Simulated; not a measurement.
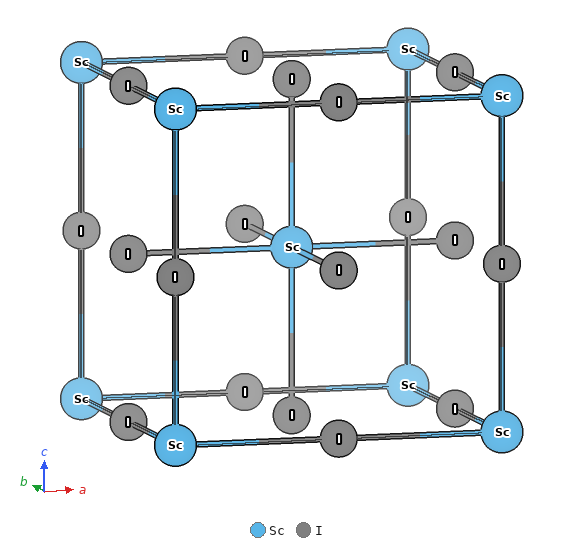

Ball-and-stick representation of a periodic structure, projected slightly off an axis. Lines trace the edges of the conventional unit cell. Cell: a = 6.77 Å, b = 6.77 Å, c = 6.77 Å, α = 90.00°, β = 90.00°, γ = 90.00°.

Source of the structure: a random cell made by a generator, so it need not be a real form of the compound. Earlier steps of the study may have refined or changed the cell and positions. A calculation with the program used it as input.

Describe the arrangement of the atoms.

Answer. The solid is ScI$_{3}$. Its lattice is body-centred cubic, its space group Im-3m (No. 229). The cell comprises 2 formula units: 2 Sc, 6 I. About every Sc there are six I in an octahedral arrangement at about 3.4 Å. Each I atom has two Sc in a linear arrangement at about 3.4 Å around it. The bonds build a three-dimensional framework.

Run with DFT PBE, scalar-relativistic, plane waves, PAW and these settings: plane waves up to 420 eV, k-points about 0.13 Å⁻¹ apart, Gaussian smearing of 0.1 eV, no spin polarisation.

Does it come out as a metal, or with a gap?

Answer. No gap: in this calculation bands cross the Fermi level.

How charged are the atoms, by the Bader scheme?

Answer. Sc +1.52 e; I -0.51 e.

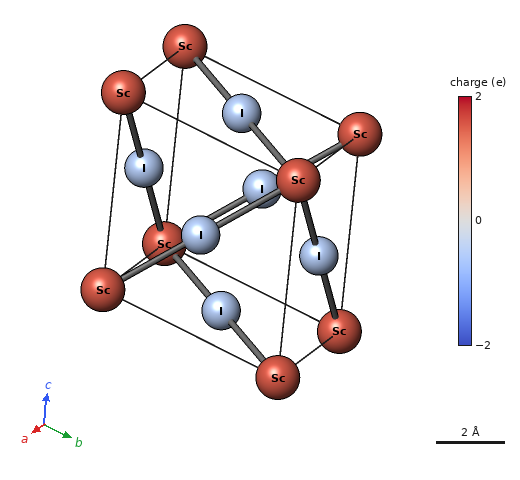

The atoms coloured by those charges. The run's cell of 4 atoms is drawn, so axes and origin can differ from the first picture.

Has the structure come to rest?

Answer. Yes. All forces vanish to within 0.01 eV/Å. The pressure is 0.0 GPa, close to zero.

Run time: the PBE single point behind this (4 atoms in its input) took 61 s of wall time on one thread of Arm Neoverse V2, with a peak memory of 0.61 GiB. The command was `dft run input.yaml --threads 1 --pin off --max-ram 2048MiB --backend cpu --events-out ev --progress --plain --runs-dir out`. The host was shared with other jobs. The program was a development build.
